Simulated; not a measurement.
Zn12H: several calculations on one system

**1. Relaxation**

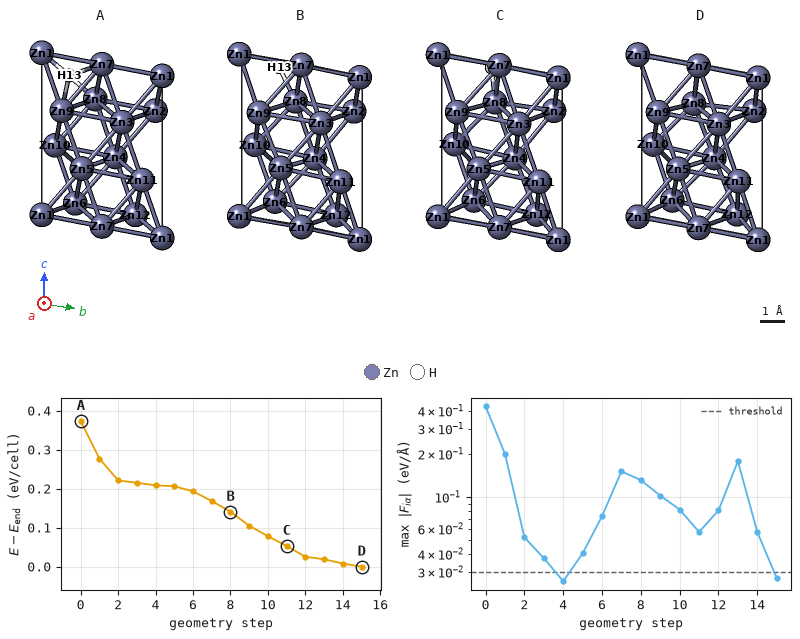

Frames of a relaxation of a defect cell of composition Zn12H, marked on the history of the run. The picture is a ball-and-stick view of the cell of the calculation, reduced to other axes, seen along the a axis. Lengths and directions refer to the drawn axes.

It is an interstitial H in hcp Zn. The run was meant to prepare an end point of a later path (interstitial hop) calculation, from a guessed geometry; whether the relaxed structure still is that end point isn't judged here.

Level of theory: DFT LDA, scalar-relativistic, plane waves, PAW. Set-up: plane-wave cutoff 420 eV; k-point mesh 4 × 3 × 3; occupations gaussian; smearing width 0.05 eV; no spin polarisation; atoms relaxed in a fixed cell; force threshold 0.03 eV/Å; at most 60 steps.

Describe the path.

Over 15 geometry steps the energy falls by 0.374 eV per cell of the calculation. Largest force component: 0.43 eV/Å at the start, 0.027 eV/Å at the end. The forces were under the threshold at step 4 (counted from 0), but the run went on from there. H13 moves most: 1.47 Å roughly along [2 3 1]. By element the largest moves are H 1.47 Å, Zn 0.31 Å. The lattice vectors keep their values. Near-neighbour distances that change, for instance: Zn12–H13 3.298 → 1.836 Å, Zn1–H13 1.959 → 3.321 Å, Zn9–H13 1.973 → 3.267 Å, Zn2–H13 1.999 → 2.957 Å. From step 0 to 8: H13 moves most (0.61 Å), energy −0.233 eV per cell of the calculation. From step 8 to 11: H13 moves most (0.58 Å), energy −87.7 meV per cell of the calculation. From step 11 to 15: H13 moves most (0.37 Å), energy −53.1 meV per cell of the calculation.

```tsv
step	E − E(0), meV/atom	largest force component, eV/Å
0	0.00	0.4286
1	-7.42	0.1995
2	-11.71	0.0521
3	-12.19	0.0374
4	-12.69	0.0258
5	-12.86	0.0404
6	-13.88	0.0735
7	-15.77	0.1509
8	-17.91	0.1311
9	-20.66	0.1022
10	-22.72	0.0817
11	-24.66	0.0569
12	-26.79	0.0805
13	-27.28	0.1777
14	-28.12	0.0569
15	-28.74	0.0271
```

Limits of the set-up: the k-point mesh may be coarse for a cell with partly filled bands; the periodic images lie only 4.9 Å apart, so the values are limited by the cell's size.

**2. Relaxation**

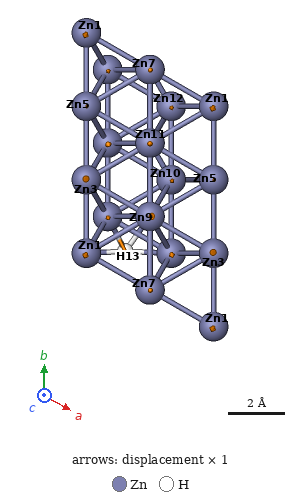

A relaxation of a defect cell of composition Zn$_{12}$H. The starting structure is drawn; orange arrows show the displacements, at their true length.

The picture is a ball-and-stick view of the cell of the calculation, seen along the c axis.

It is an interstitial H in hcp Zn. The run was meant to prepare an end point of a later path (interstitial hop) calculation, from a guessed geometry; whether the relaxed structure still is that end point isn't judged here.

Method: DFT LDA, scalar-relativistic, plane waves, PAW.

Input file:
```yaml
crystal:
  lattice:
    - [5.32, 0.0, 0.0]
    - [-3.99, 6.910883, 0.0]
    - [0.0, 0.0, 4.93696]
  atoms:
    - { symbol: Zn, position: [0.0, 0.0, 0.0] }
    - { symbol: Zn, position: [0.16666666, 0.22222221, 0.5] }
    - { symbol: Zn, position: [-1.0e-08, 0.33333332, 0.0] }
    - { symbol: Zn, position: [0.16666665, 0.55555553, 0.5] }
    - { symbol: Zn, position: [-2.0e-08, 0.66666664, 0.0] }
    - { symbol: Zn, position: [0.16666664, 0.88888885, 0.5] }
    - { symbol: Zn, position: [0.5, 0.0, 0.0] }
    - { symbol: Zn, position: [0.66666666, 0.22222221, 0.5] }
    - { symbol: Zn, position: [0.49999999, 0.33333332, 0.0] }
    - { symbol: Zn, position: [0.66666665, 0.55555553, 0.5] }
    - { symbol: Zn, position: [0.49999998, 0.66666664, 0.0] }
    - { symbol: Zn, position: [0.66666664, 0.88888885, 0.5] }
    - { symbol: H, position: [0.30543261, 0.11042538, 1.25883586] }
basis:
  ecutwfc: 420.0
kpoints:
  mp_grid: { grid: [4, 3, 3] }
hamiltonian:
  xc: lda
scf:
  occupations: { method: gaussian, width: 0.05 }
  lower_state_search: "off"
relax:
  f_tol: 0.03
  max_steps: 60
  adjacent_minimum: "off"
```

Launched with:
```bash
dft run input.yaml --threads 4 --pin off --max-ram 10240MiB --backend cpu --events-out ev --progress --plain --runs-dir out
```

**Which element moves most?**

Hydrogen: up to 1.41 Å, against 0.30 Å for zinc.

**What did the optimiser do to the structure, and how much energy did it gain?**

The largest move is that of H13, 1.41 Å along [−2 2 −3]. Largest moves by element: H 1.41 Å, Zn 0.30 Å. The lattice vectors keep their values. Near-neighbour distances that change, for instance: Zn3–H13 3.214 → 1.834 Å, Zn6–H13 1.945 → 3.271 Å, Zn8–H13 2.047 → 3.320 Å, Zn1–Zn9 2.660 → 2.992 Å. The energy falls by 0.377 eV per cell of the calculation in 11 accepted moves (13 points after the start). Largest force component: 0.45 eV/Å at the start, 0.023 eV/Å at the end. The line search rejected the trial step at point 10 of the run, counted from 0. 1 step only repeated the SCF at the same geometry. Cost: 45 s on 4 threads of INTEL(R) XEON(R) PLATINUM 8581C CPU @ 2.30GHz (Emerald Rapids) (shared host), peak memory 0.79 GiB.

Limits of the set-up: the k-point mesh may be coarse for a cell with partly filled bands; the periodic images lie only 4.9 Å apart, so the values are limited by the cell's size.

**3. Path**

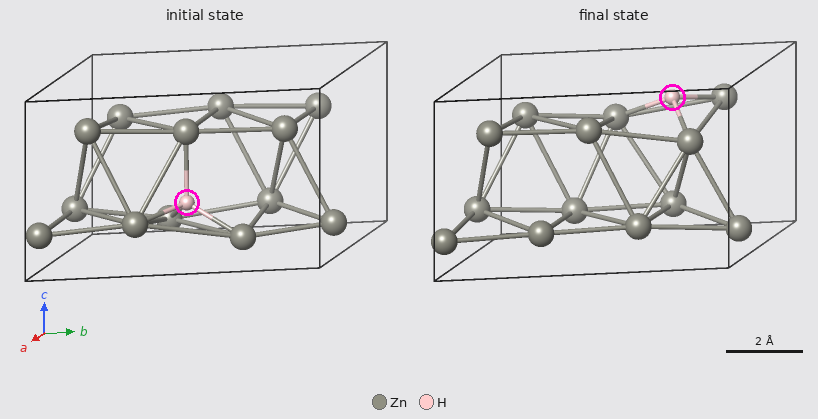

The two relaxed end points of a path for Zn with an interstitial H (13 atoms in the cell). A ball-and-stick model of the simulation cell (origin moved), seen slightly off an axis. The moving atom is ringed, with any periodic copies. Bonds to atoms that aren't drawn are left out.

Computed with an electronic-structure code, DFT LDA, scalar-relativistic, plane waves, PAW.

Input file:
```yaml
crystal:
  lattice:
    - [5.32, 0.0, 0.0]
    - [-3.99, 6.910883, 0.0]
    - [0.0, 0.0, 4.93696]
  atoms:
    - { symbol: Zn, position: [-0.01720852, 0.01621073, 0.02578487] }
    - { symbol: Zn, position: [0.15805783, 0.22410172, 0.52965168] }
    - { symbol: Zn, position: [-0.01106493, 0.34879901, 0.00542297] }
    - { symbol: Zn, position: [0.16575673, 0.56296931, 0.53607335] }
    - { symbol: Zn, position: [-0.02310022, 0.67371255, -0.0114068] }
    - { symbol: Zn, position: [0.12812413, 0.87468453, 0.44946302] }
    - { symbol: Zn, position: [0.48497125, 0.01307856, 0.01578344] }
    - { symbol: Zn, position: [0.68242481, 0.25162776, 0.46358888] }
    - { symbol: Zn, position: [0.48223281, 0.34743047, 0.00806774] }
    - { symbol: Zn, position: [0.64760548, 0.55208369, 0.51256194] }
    - { symbol: Zn, position: [0.48203473, 0.67841426, 0.04213699] }
    - { symbol: Zn, position: [0.67458013, 0.88341291, 0.55766115] }
    - { symbol: H, position: [0.47921867, 0.01510051, 0.61923477] }
basis:
  ecutwfc: 420.0
kpoints:
  mp_grid: { grid: [4, 3, 3] }
hamiltonian:
  xc: lda
scf:
  occupations: { method: gaussian, width: 0.05 }
  lower_state_search: "off"
neb:
  images: 7
  f_tol: 0.05
  initial_path: idpp
  max_iterations: 80
  spring: { min: 2.0, max: 10.0 }
  final_atoms:
    - { symbol: Zn, position: [-0.01743221, -0.03063996, -0.03051924] }
    - { symbol: Zn, position: [0.17843539, 0.20909553, 0.51960742] }
    - { symbol: Zn, position: [-0.00851971, 0.33961618, 0.05713445] }
    - { symbol: Zn, position: [0.18109952, 0.54363287, 0.53934491] }
    - { symbol: Zn, position: [0.01784824, 0.67003657, 0.01162989] }
    - { symbol: Zn, position: [0.18103871, 0.8746759, 0.50689307] }
    - { symbol: Zn, position: [0.50835417, -0.00273018, 0.02989412] }
    - { symbol: Zn, position: [0.67959956, 0.20482264, 0.52474783] }
    - { symbol: Zn, position: [0.53859331, 0.34815077, -0.0492482] }
    - { symbol: Zn, position: [0.68665046, 0.54787576, 0.49050542] }
    - { symbol: Zn, position: [0.49918353, 0.65871623, 0.0354537] }
    - { symbol: Zn, position: [0.67475167, 0.87336609, 0.50752308] }
    - { symbol: H, position: [0.1858298, 0.20714006, 1.11586941] }
  order_check: true
```

Command:
```bash
dft run input.yaml --threads 4 --pin off --max-ram 10240MiB --backend cpu --events-out ev --progress --plain --runs-dir out
```

> What barrier does the band find between them, and by what path?

The two ends have the same energy, and the highest point, image 3, lies 0.175 eV above the start. The H atom travels furthest, 3.63 Å from end to end, along [−2 1 3], on a path that bends up to 0.85 Å away from the straight line. At the highest image its nearest neighbour (Zn) is 1.79 Å away, against 1.81 Å at the start, and the surrounding atoms stand up to 0.26 Å off the mean of their end positions. The band converged in 13 iterations. The largest component of the band force went from 2 to 0.047 eV/Å. The climbing image converged on the top of the path. A check of its curvatures found one unstable direction (−0.16 eV/Å²), as a transition state must have.

Energies of the converged images:

| image | path (Å) | E (eV) |
| --- | --- | --- |
| 0 | 0.00 | 0.000 |
| 1 | 0.89 | 0.109 |
| 2 | 1.69 | 0.126 |
| 3 | 2.31 | 0.175 |
| 4 | 2.67 | 0.165 |
| 5 | 3.05 | 0.131 |
| 6 | 3.50 | 0.064 |
| 7 | 4.23 | 0.018 |
| 8 | 5.47 | 0.000 |

The geometry at the top of the path:

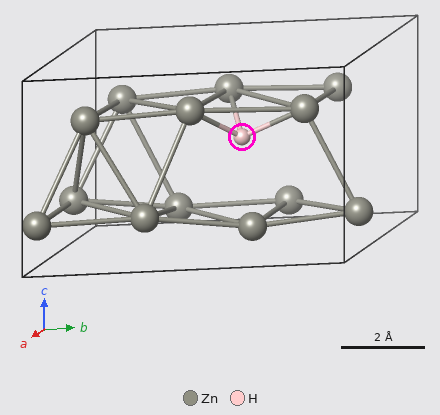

Limits of the set-up: the k-point mesh may be coarse for a cell with partly filled bands; the periodic images lie only 4.9 Å apart, so the values are limited by the cell's size.

The run took 10 min on 4 threads of INTEL(R) XEON(R) PLATINUM 8581C CPU @ 2.30GHz (Emerald Rapids), with other jobs on the host, peak memory 2.4 GiB.
